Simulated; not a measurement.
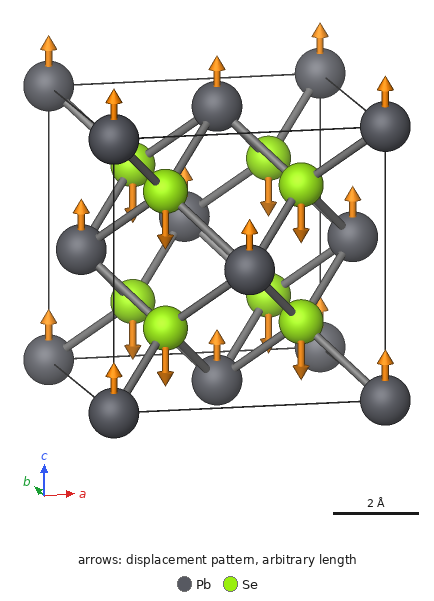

One vibrational mode of crystalline PbSe2 (a generated structure) at a fixed volume at the zone centre. Displacements are drawn as orange arrows; their common scale and sign are arbitrary. Style: ball-and-stick. Shown: the conventional cell (4 times the calculation's cell), slightly off an axis. Lengths and directions refer to the drawn axes.

All numbers below come from DFT LDA, scalar-relativistic, plane waves, PAW.

Input
```yaml
crystal:
  lattice:
    - [0.0, 3.2986, 3.2986]
    - [3.2986, 0.0, 3.2986]
    - [3.2986, 3.2986, 0.0]
  atoms:
    - { symbol: Pb, position: [0.0, 0.0, 0.0] }
    - { symbol: Se, position: [0.25, 0.25, 0.25] }
    - { symbol: Se, position: [0.75, 0.75, 0.75] }
basis:
  ecutwfc: 420
kpoints:
  mp_grid: { grid: [12, 12, 12] }
hamiltonian:
  xc: lda
scf:
  occupations: { method: fermi_dirac, width: 0.15 }
output:
  eigenvalues: true
phonons:
  method: dfpt
  eigenvectors: true
```

Launched with:
```bash
dft run input.yaml --threads 1 --pin off --max-ram 1228MiB --backend cpu --events-out ev --progress --plain --runs-dir out
```

The frequencies depend somewhat on the k-mesh and the smearing.

What mode is this, and where does it lie in the spectrum?

This is the T₁u mode (triply degenerate; one member of the set is drawn) at 129 cm⁻¹, the highest optical level, infrared-active by symmetry. The Se sublattice moves against the Pb sublattice, along c; the kinetic energy is shared as Se 57 %, Pb 43 %. In this calculation the crystal has no gap, so free carriers would screen its infrared response.

Cost: the LDA phonon run behind this took 98 s on one thread of Intel Xeon 6975P-C (Granite Rapids), with a peak memory of 1 GiB. The host was shared, and the program was a development build.
